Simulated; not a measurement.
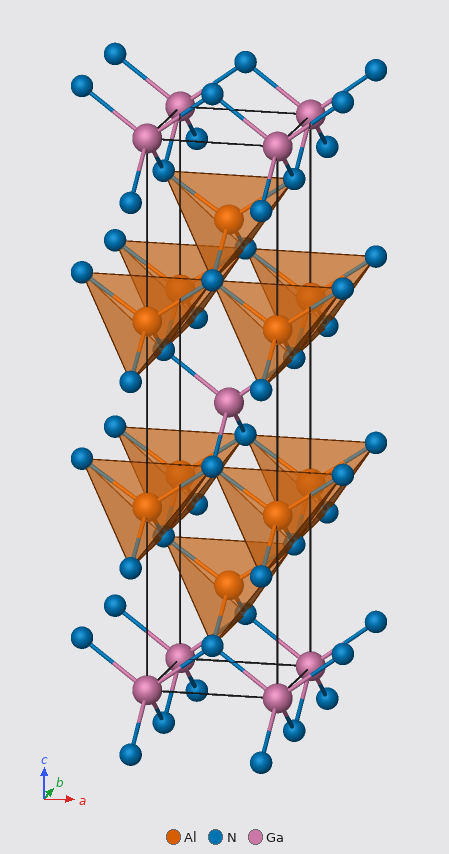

Polyhedral drawing of the structure, looking slightly off an axis. The parallelepiped is the conventional unit cell. Some atoms of the next cells are drawn as well.

Al2GaN3, space group I-4m2 (No. 119), a = 3.123 Å, b = 3.123 Å, c = 13.209 Å, α = 90.00°, β = 90.00°, γ = 90.00°. Its origin is a structure type filled with these elements by a generator (whether the compound takes this form wasn't checked). Earlier steps of the study, as a rule a relaxation of our own, may have changed the cell and positions, so they can lie some per cent off the listed ones. A calculation with the program used it as input.

This one geometry was computed with an electronic-structure code (DFT, plane waves, PAW) at five levels of theory: PBE, PBE with spin-orbit coupling, r2SCAN, PBE0 and HSE06. It was relaxed beforehand with r2SCAN.

Which level gives the highest pressure at this volume, and what does that say about its equilibrium volume?

Answer. Highest: PBE (5.2 GPa) and PBE with spin-orbit coupling (5.2 GPa), which points to the largest equilibrium volume. Lowest, with the smallest volume: PBE0 (-0.5 GPa) and HSE06 (-0.4 GPa). Levels within 0.5 GPa of each other can't be told apart.

How does the band gap change with the level of theory?

Answer. PBE with spin-orbit coupling: a gap of 3.22 eV, direct; PBE: a gap of 3.23 eV, direct; r2SCAN: a gap of 3.78 eV, direct; HSE06: a gap of 4.46 eV, indirect; PBE0: a gap of 5.19 eV, indirect.

Collect the results in a table.

Answer.
| level | cutoff (eV) | k-mesh of the run's cell | gap (eV) | pressure (GPa) |
| --- | --- | --- | --- | --- |
| PBE | 420 | 12×12×12 | 3.23 | 5.2 |
| PBE with spin-orbit coupling | 420 | 12×12×12 | 3.22 | 5.2 |
| r2SCAN | 500 | 12×12×12 | 3.78 | 0.0 |
| PBE0 | 420 | 6×6×6 | 5.19 | -0.5 |
| HSE06 | 420 | 6×6×6 | 4.46 | -0.4 |

Gaps are taken on the k-mesh, the band path or extra points of each run.

Run times: 5 timed runs behind this (inputs of 6 atoms) needed 8.7 s to 2 min of wall time each (median 41 s), on 4 threads of Arm Neoverse V2. Among them: PBE band structure, 8.7 s; r2SCAN single point, 16 s; PBE0 single point, 1.9 min; HSE06 single point, 2 min. Launch command: `dft run input.yaml --threads 4 --pin off --max-ram 6451MiB --backend cpu --events-out ev --progress --plain --runs-dir out`. This isn't a like-for-like benchmark. The hosts were shared with other jobs. The program was a development build.
